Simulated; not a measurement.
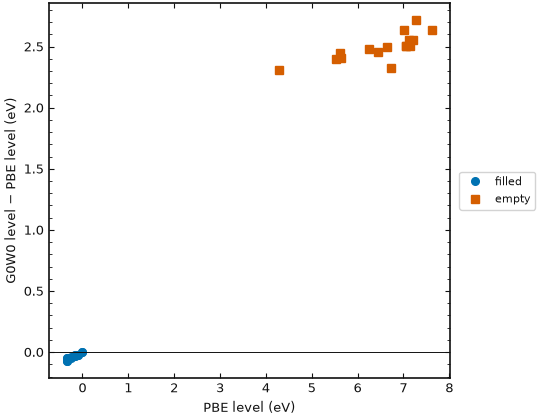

Change of each level from PBE to G0W0 against its PBE energy, both sets counted from their own valence top.

System: rocksalt RbBr, space group Fm-3m, 2 atoms in the primitive cell, relaxed with r2SCAN; cubic a = 6.922 Å. Starting point: PBE, built-in PAW set, no spin polarisation, no spin-orbit coupling, 4×4×4 k mesh, 420 eV cutoff, fixed occupations. Many-body step: G0W0 with empty bands 134, screening cutoff 80 eV and frequency treatment contour deformation.

> What does G0W0 do to the gap?

Over the k points that were corrected, the smallest gap goes from 4.29 eV in PBE (direct at Γ) to 6.60 eV in G0W0 (direct at Γ), a change of +2.31 eV (+54 %).

> What are the quasiparticle weights at the band edges?

The quasiparticle weight (renormalisation factor) lies between 0.80 and 0.86 for the top filled and first empty levels.

> Is the correction a rigid shift of the empty levels?

Counted from the valence top, the lowest empty level moves by +2.31 eV at Γ, +2.41 eV at X and +2.32 eV at L; over the 8 points that were corrected the shifts run from +2.31 to +2.51 eV: a spread of 0.20 eV on a mean of 2.42 eV, so one scissor shift describes this level only roughly.

| k point | PBE direct gap (eV) | G0W0 direct gap (eV) |
| --- | --- | --- |
| Γ | 4.29 | 6.60 |
| X | 5.80 | 8.24 |
| L | 7.07 | 9.44 |

Spin-orbit coupling is left out, which matters for Br. Bands, cutoffs and mesh are finite, so these values aren't at the basis limit.

Cost: the run behind this (2 atoms in its input) took 4.6 s on 2 threads of AMD EPYC 9R45 (Zen 5). The command was `dft run input.yaml --threads 2 --pin off --max-ram 3686MiB --backend cpu --events-out ev --progress --plain --runs-dir out`. The host was shared, and the program was a development build.
